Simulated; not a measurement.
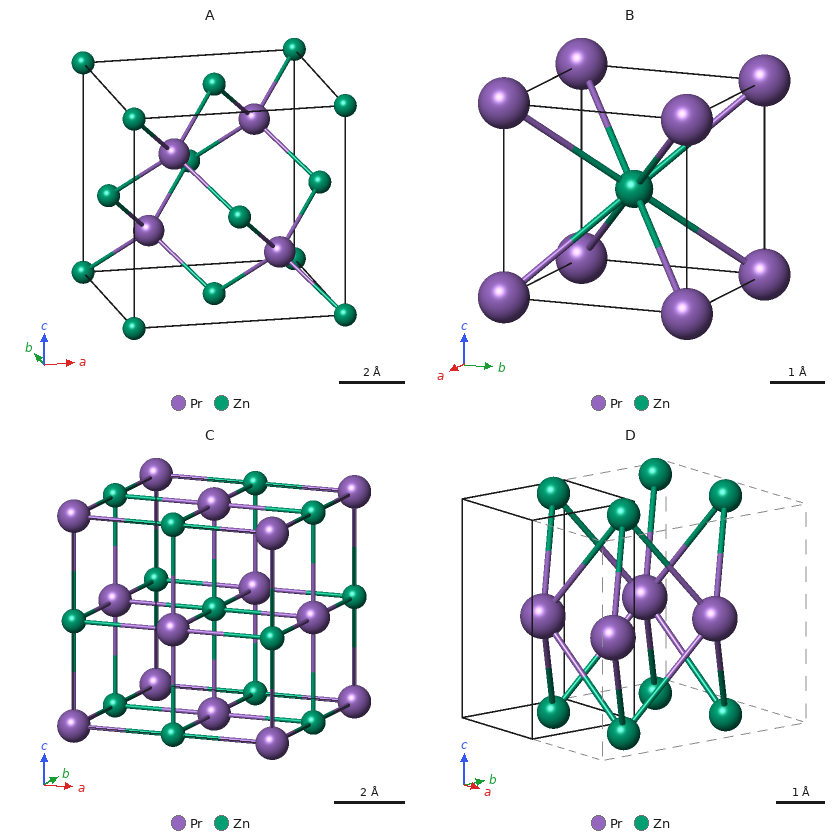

Four structures of PrZn, each relaxed to rest (conventional cells in solid outline, small ones repeated, each panel with its own scale). Method: DFT PBE, scalar-relativistic, plane waves, PAW; 4f electrons in the core of a trivalent norm-conserving potential, without spin polarisation (spin-restricted runs, not always the ground states).

What are the structures shown?

Answer. A: zinc blende (sphalerite type), F-43m; B: caesium chloride (CsCl, B2) type, Pm-3m; C: rock salt (NaCl type), Fm-3m; D: tungsten carbide (WC) type, P-6m2.

Which of these is lowest in energy, and how far above it do the others lie?

Answer. B, then D (+272 meV/atom), C (+307 meV/atom) and A (+875 meV/atom), energies at zero smearing.

Collect the results in a table.

Answer.
| panel | structure | E − E(lowest) (meV/atom) | volume (Å³/atom) | gap (eV) |
| --- | --- | --- | --- | --- |
| B | Pm-3m | 0 | 25.4 | metal |
| D | P-6m2 | 272 | 27.5 | metal |
| C | Fm-3m | 307 | 29.8 | metal |
| A | F-43m | 875 | 37.7 | metal |

Some of these may be structure types tried for this composition rather than known phases, and the most stable form need not be among them. Gaps are taken on the k-mesh, the band path or extra points of each run.

Wall time of the runs with 2 atoms in the input: PBE single point (2 runs), 28 to 31 s each; PBE cell relaxation (2 runs), 70 s to 6 min each. They ran on one thread of Arm Neoverse V2. Each time covers all that its run computed. The hosts were shared, so the times are rough. The program was a development build.
